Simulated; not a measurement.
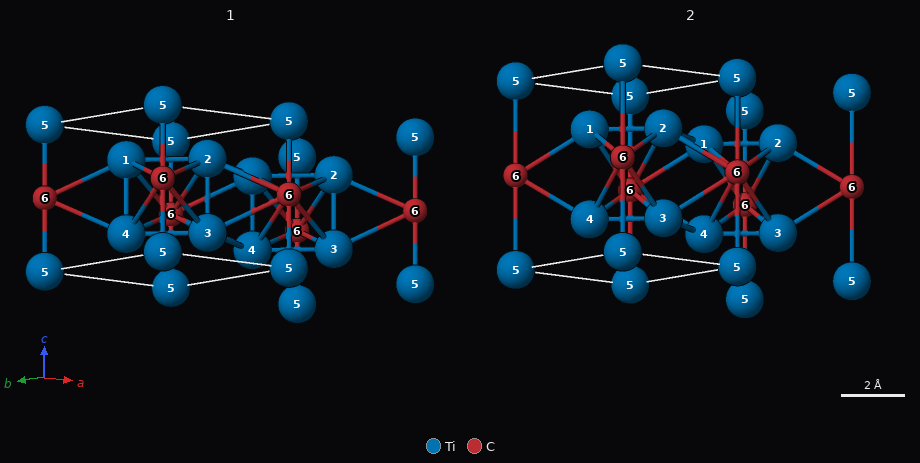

Two geometries of a crystal of Ti5C (a generated structure, set up in P6/mmm) (coarse preliminary run), drawn at one scale. One is the start of a relaxation, the other its converged end. Style: ball-and-stick. Shown: the cell of the calculation, repeated 2 × 1 × 1 with one cell outlined, from a free direction.

Computed with DFT PBE, scalar-relativistic, plane waves, PAW. Settings: plane-wave cutoff 420 eV; k-point mesh 6 × 6 × 4; occupations gaussian; smearing width 0.1 eV; no spin polarisation; cell and atoms relaxed; force threshold 0.04 eV/Å; at most 70 steps.

### Which of the two is the end point?

Structure 1 is the relaxed one. After 9 accepted moves (11 points after the start) the energy has fallen by 285 meV per atom. Largest force component: 0.1 eV/Å at the start, 0.0027 eV/Å at the end. The pressure goes from −5.41 to 0.07 GPa. At 2 points the geometry stayed and the basis and grid were re-selected for the new cell (energy shift of 2.5 meV per atom at most each time). The largest moves relative to the cell, 0.067 Å, are those of Ti1, Ti2, Ti3 and Ti4. Ti2 goes along +c. C stays in place. The drawn cell changes as follows: a = b 4.120 → 4.537 Å (+10.1 %), c 6.271 → 4.884 Å (−22.1 %); the volume changes by −5.5 %. Some distances before and after: Ti1–Ti4 3.283 → 2.423 Å, Ti5–C6 3.136 → 2.442 Å, Ti1–Ti4 (another image) 2.988 → 2.461 Å, Ti1–Ti2 2.379 → 2.620 Å. New near contacts form, among them: Ti1–Ti4 (2.99 → 2.46 Å), Ti1–Ti4 (3.28 → 2.42 Å), Ti2–Ti3 (2.99 → 2.46 Å), Ti2–Ti3 (3.28 → 2.42 Å). Among the angles between lasting bonds that change: C6–Ti2–C6 94.3° → 103.2°, Ti1–Ti2–C6 147.9° → 154.8°. The space group stays P6/mmm (No. 191). Cost: 2.6 min on 1 thread of Intel(R) Xeon(R) Processor @ 2.50GHz (Skylake/Cascade Lake) (shared host), peak memory 0.41 GiB.
